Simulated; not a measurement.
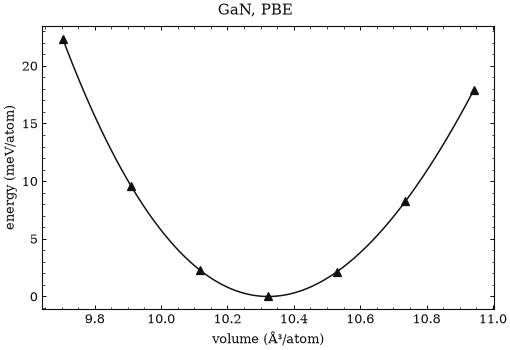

The picture above shows the energy against volume for GaN, space group P-6m2 (No. 187) (cell built by us, not taken from a database).

The given structure:
```yaml
crystal:
  lattice:
    - [2.98064, 0.00000, 0.00000]
    - [-1.49032, 2.58131, 0.00000]
    - [0.00000, 0.00000, 2.68337]
  atoms:
    - { symbol: Ga, position: [0.66667, 0.33333, 0.50000] }
    - { symbol: N, position: [0.00000, 0.00000, 0.00000] }
```

Computed with an electronic-structure code: plane-wave DFT, no spin polarisation; energies at scaled volumes of the given cell, shape and fractions fixed, counted from the fit's minimum, third-order Birch-Murnaghan fit. Level: PBE.

```json
{"setting": "k mesh", "value": "10×10×10"}
{"setting": "occupations", "value": "Fermi–Dirac"}
{"setting": "smearing width", "value": "0.05 eV"}
{"setting": "potentials", "value": "built-in PAW"}
{"setting": "wave cutoff", "value": "420 eV"}
{"setting": "density cutoff", "value": "1680 eV"}
```

From this curve and the settings, what does the calculation give for the pressure at the same points?

The pressure falls from 12.27 GPa at volume 9.70 Å³/atom to −8.76 GPa at 10.94 Å³/atom, and changes sign near 10.32 Å³/atom.

```csv
volume (Å³/atom),pressure (GPa)
9.70,12.27
9.91,7.69
10.12,3.64
10.32,0.00
10.53,-3.26
10.74,-6.17
10.94,-8.76
```

Caveats: the atomic fractions, and in a volume scan the shape, are frozen while scaling, which makes layered, chain and framework solids too stiff.

Cost: a run of the PBE equation of state behind this (2 atoms in its input) took 12 s of wall time on one thread of Intel Xeon at 2.3 GHz. The host was shared, and the program was a development build.
